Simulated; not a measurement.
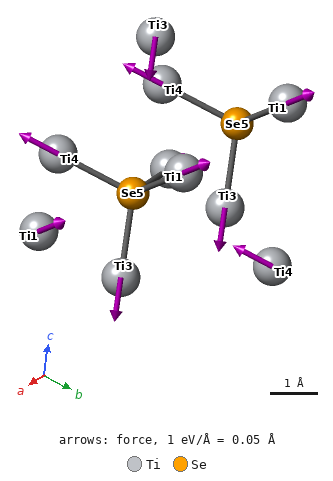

Starting geometry of a crystal of Ti₄Se (a generated structure, set up in I-43m) (coarse preliminary run) with the computed forces as purple arrows. A ball-and-stick model of the atoms within 4.2 Å of the atom that moves most (axes of the cell of the calculation), seen slightly off an axis.

Computed with DFT PBE, scalar-relativistic, plane waves, PAW.

Input
```yaml
crystal:
  lattice:
    - [-2.99335705, 2.99335705, 2.99335705]
    - [2.99335705, -2.99335705, 2.99335705]
    - [2.99335705, 2.99335705, -2.99335705]
  atoms:
    - { symbol: Ti, position: [0.34959999, 0.34959999, 0.34959999], spin: 1.0 }
    - { symbol: Ti, position: [0.65040001, 0.0, 0.0], spin: 1.0 }
    - { symbol: Ti, position: [0.0, 0.0, 0.65040001], spin: -1.0 }
    - { symbol: Ti, position: [0.0, 0.65040001, 0.0], spin: -1.0 }
    - { symbol: Se, position: [0.0, 0.0, 0.0] }
basis:
  ecutwfc: 420
kpoints:
  mp_grid: { grid: [4, 4, 4] }
hamiltonian:
  xc: pbe
scf:
  occupations: { method: gaussian, width: 0.1 }
  lower_state_search: "off"
output:
  forces: true
  stress: true
  eigenvalues: true
  populations: true
magnetization:
  spin_polarized: true
relax:
  adjacent_minimum: "off"
  f_tol: 0.04
  max_steps: 70
  cell: { stress_tol: 0.4 }
```

Run as
```bash
dft run input.yaml --threads 1 --pin off --max-ram 2560MiB --backend cpu --events-out ev --progress --plain --runs-dir out
```

Question: Is this structure relaxed? If not, where do the atoms go?

Answer: It isn't relaxed: the largest force vector, on Ti atoms, is 19.21 eV/Å. The final displacements follow the starting forces only in part (cosine between the two patterns 0.68). The largest moves relative to the cell, 1.10 Å, are those of Ti1, Ti2, Ti3 and Ti4. Ti2 goes along [−1 3 3]. Se stays in place. Cell: a = b = c 5.185 → 4.892 Å (−5.7 %), α 109.5° → 102.7°, β 109.5° → 112.9°, γ 109.5° → 112.9°. Volume −16.9 %. Some distances before and after: Ti1–Ti3 2.960 → 4.791 Å, Ti1–Ti3 (another image) 4.421 → 2.760 Å, Ti1–Se5 3.372 → 2.508 Å, Ti1–Se5 (another image) 1.813 → 2.614 Å. New near contacts form: Ti1–Se5 (3.37 → 2.51 Å), Ti1–Ti3 (4.42 → 2.76 Å), Ti1–Ti4 (4.42 → 2.76 Å), Ti2–Se5 (3.37 → 2.51 Å). Bond angles that change, for instance: Ti1–Se5–Ti2 109.5° → 69.0°, Ti1–Se5–Ti3 109.5° → 132.8°. The space group (tolerance 0.01 Å) goes from I-43m (No. 217) to I-42m (No. 121). Over 11 accepted moves (13 points after the start) the energy falls by 4454 meV per atom. The largest force component goes from 11 to 0.0056 eV/Å. Pressure: 61.33 GPa at the start and −0.03 GPa at the end. The line search rejected the trial step at point 11 of the run, counted from 0. At 1 point the geometry stayed and the basis and grid were re-selected for the new cell (energy shift of 0.5 meV per atom at most each time). The program noted that the starting moments weren't kept. The run may lie on a higher electronic state than the lowest, so the end point isn't shown to be the ground-state structure.

Cost: the PBE cell relaxation behind this (5 atoms in its input) needed 6.5 min of wall time on one thread of Arm Neoverse V2, with a peak memory of 0.48 GiB. The host was shared with other jobs. The program was a development build.
